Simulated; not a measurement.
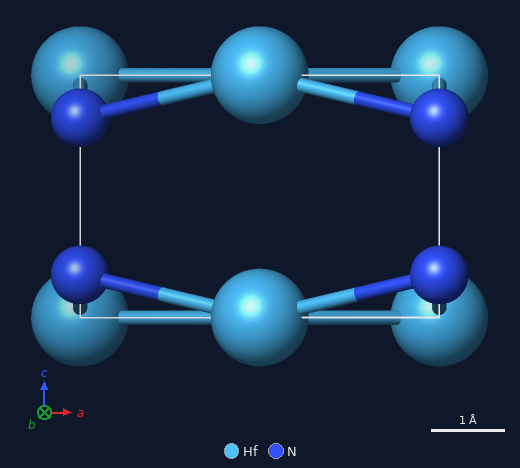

Starting structure of a crystal of Hf3N2 (a generated structure, set up in P6/mmm). The picture is a ball-and-stick view of the cell of the calculation, seen along the b axis.

Theory: DFT PBE, scalar-relativistic, plane waves, PAW.

Input
```yaml
crystal:
  lattice:
    - [5.7305659066, 0.0, 0.0]
    - [-2.8652829533, 4.9628156532, 0.0]
    - [0.0, 0.0, 3.3491328969]
  atoms:
    - { symbol: Hf, position: [0.5, 0.0, 0.0] }
    - { symbol: Hf, position: [0.0, 0.5, 0.0] }
    - { symbol: Hf, position: [0.5, 0.5, 0.0] }
    - { symbol: "N", position: [0.0, 0.0, 0.1758836297] }
    - { symbol: "N", position: [0.0, 0.0, 0.8241163703] }
basis:
  ecutwfc: 420
kpoints:
  mp_grid: { grid: [12, 12, 12] }
hamiltonian:
  xc: pbe
scf:
  occupations: { method: gaussian, width: 0.1 }
output:
  forces: true
  stress: true
  eigenvalues: true
  write_density: true
  write_potential: true
  elf: true
  volumetric_format: npy
relax:
  adjacent_minimum: "off"
  f_tol: 0.01
  max_steps: 80
  cell: { stress_tol: 0.05 }
```

Command:
```bash
dft run input.yaml --threads 1 --pin off --max-ram 2560MiB --backend cpu --events-out ev --progress --plain --runs-dir out
```

Question: Where does the relaxation end?

Answer: After 4 accepted moves (5 points after the start) the energy has fallen by 1.6 meV per cell of the calculation. Largest force component: 0.06 eV/Å at the start, 0.00045 eV/Å at the end. The pressure goes from −0.13 to 0.00 GPa. At 1 point the geometry stayed and the basis and grid were re-selected for the new cell (energy shift of less than 0.05 meV per cell of the calculation at most each time). The atoms keep their places relative to the cell (all moves are under 0.005 Å). Cell: a = b 5.731 → 5.741 Å (+0.2 %), c 3.349 → 3.334 Å (−0.5 %). Volume −0.1 %. Some distances before and after: Hf1–Hf1 3.349 → 3.334 Å, Hf1–Hf2 2.865 → 2.870 Å, Hf1–N4 2.925 → 2.930 Å. The space group stays P6/mmm (No. 191).

History of the run:

| step | E − E(0), meV/atom | largest force component, eV/Å | pressure, GPa | volume, Å³/atom | note |
| --- | --- | --- | --- | --- | --- |
| 0 | 0.00 | 0.0599 | -0.13 | 19.050 |  |
| 1 | -0.16 | 0.2157 | 0.11 | 18.974 |  |
| 2 | -0.32 | 0.0744 | -0.06 | 19.028 |  |
| 3 | -0.33 | 0.0144 | -0.01 | 19.028 |  |
| 4 | -0.33 | 0.0005 | 0.00 | 19.031 |  |
| 5 | -0.32 | 0.0004 | 0.00 | 19.031 | same geometry, new basis |

Final geometry:

```
Hf N
1.0
     5.74098    0.00000    0.00000
    -2.87049    4.97183    0.00000
     0.00000    0.00000    3.33367
Hf N
3 2
Direct
  0.50000 0.00000 0.00000
  0.00000 0.50000 0.00000
  0.50000 0.50000 0.00000
  0.00000 0.00000 0.17644
  0.00000 0.00000 0.82356
```

Limits of the set-up: without a dispersion correction the spacing of layers or molecules that only dispersion holds together is unreliable.

Run time: a run of the PBE cell relaxation behind this (5 atoms in its input) needed 5.3 min on one thread of Intel Xeon Platinum 8259CL (Skylake/Cascade Lake), with a peak memory of 0.77 GiB. The host was shared, and the program was a development build.
